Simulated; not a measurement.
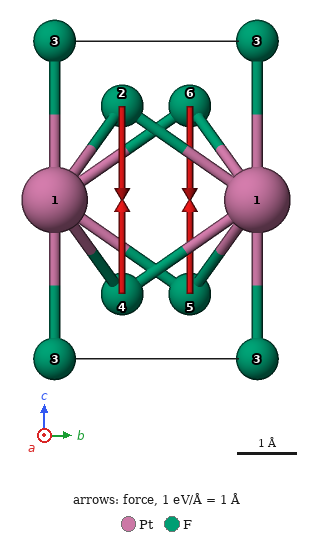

Starting geometry of solid PtF₅ (a generated structure, set up in P6/mmm) (coarse preliminary run) with the computed forces as red arrows. A ball-and-stick model of the cell of the calculation, seen along the a axis.

Level of theory: DFT PBE, scalar-relativistic, plane waves, PAW. Set-up: plane-wave cutoff 420 eV; k-point mesh 6 × 6 × 4; occupations gaussian; smearing width 0.1 eV; no spin polarisation; cell and atoms relaxed; force threshold 0.04 eV/Å; at most 70 steps.

What follows when this structure is relaxed?

It isn't relaxed: the largest force vector, on F atoms, is 1.66 eV/Å. The atoms end up moving mostly along the starting forces (cosine between the two patterns 1.00). Over 16 accepted moves (21 points after the start) the energy falls by 4.112 eV per cell of the calculation. The largest force component goes from 1.7 to 0.00081 eV/Å. Pressure: −9.67 GPa at the start and 0.07 GPa at the end. The line search rejected the trial step at point 9 of the run, counted from 0. The SCF was repeated 4 times at an unchanged geometry on a basis and grid sized afresh for the cell, which shifted the energy by 0.181 eV per cell of the calculation at most. The largest moves relative to the cell, 0.13 Å, are those of F2, F4, F5 and F6. F4 goes along +c. Pt stays in place. The drawn cell changes as follows: a = b 4.026 → 4.721 Å (+17.3 %), c 5.465 → 3.807 Å (−30.3 %); the volume changes by −4.2 %. Among the contacts that change: Pt1–F3 2.732 → 1.904 Å, Pt1–F2 2.832 → 2.902 Å. The space group stays P6/mmm (No. 191).

Limits of the set-up: an odd number of electrons was run without spin polarisation, which fails if the electron would localise.

Time and hardware: the PBE cell relaxation behind this (6 atoms in its input) needed 57 s on one thread of Intel Xeon Platinum 8488C (Sapphire Rapids), with a peak memory of 0.43 GiB. Launch command: `dft run input.yaml --threads 1 --pin off --max-ram 2048MiB --backend cpu --events-out ev --progress --plain --runs-dir out`. The host was shared with other jobs. The program was a development build.
